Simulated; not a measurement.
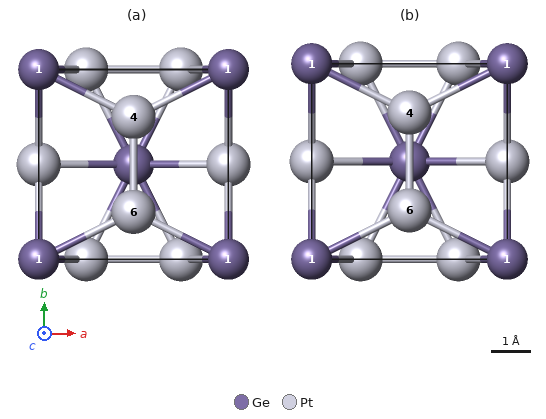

The structure of solid GePt₃ (a generated structure, set up in Pm-3n) (coarse preliminary run) before (left) and after (right) a relaxation, at one scale.

The picture is a ball-and-stick view of the cell of the calculation, seen along the c axis.

The calculation used DFT PBE, scalar-relativistic, plane waves, PAW. Settings: plane-wave cutoff 420 eV; k-point mesh 4 × 4 × 4; occupations gaussian; smearing width 0.1 eV; no spin polarisation; cell and atoms relaxed; force threshold 0.04 eV/Å; at most 70 steps.

Question: What changed between the two?

Answer: The atoms keep their places relative to the cell (all moves are under 0.005 Å). The drawn cell changes as follows: a = b = c 4.927 → 5.079 Å (+3.1 %); the volume changes by +9.5 %. Some distances before and after: Ge–Pt 2.754 → 2.839 Å, Pt–Pt 2.464 → 2.540 Å. The space group stays Pm-3n (No. 223). After 3 accepted moves (4 points after the start) the energy has fallen by 0.654 eV per cell of the calculation. All forces vanish by symmetry, so only the cell relaxes. The pressure goes from 20.34 to −0.06 GPa. The SCF was repeated once at an unchanged geometry on a basis and grid sized afresh for the cell, which shifted the energy by 3.9 meV per cell of the calculation at most.

Cost: the PBE cell relaxation behind this (8 atoms in its input) needed 56 s of wall time on one thread of Intel Xeon at 2.5 GHz (Skylake/Cascade Lake), with a peak memory of 0.46 GiB. Launch command: `dft run input.yaml --threads 1 --pin off --max-ram 2560MiB --backend cpu --events-out ev --progress --plain --runs-dir out`. The host was shared with other jobs. The program was a development build.
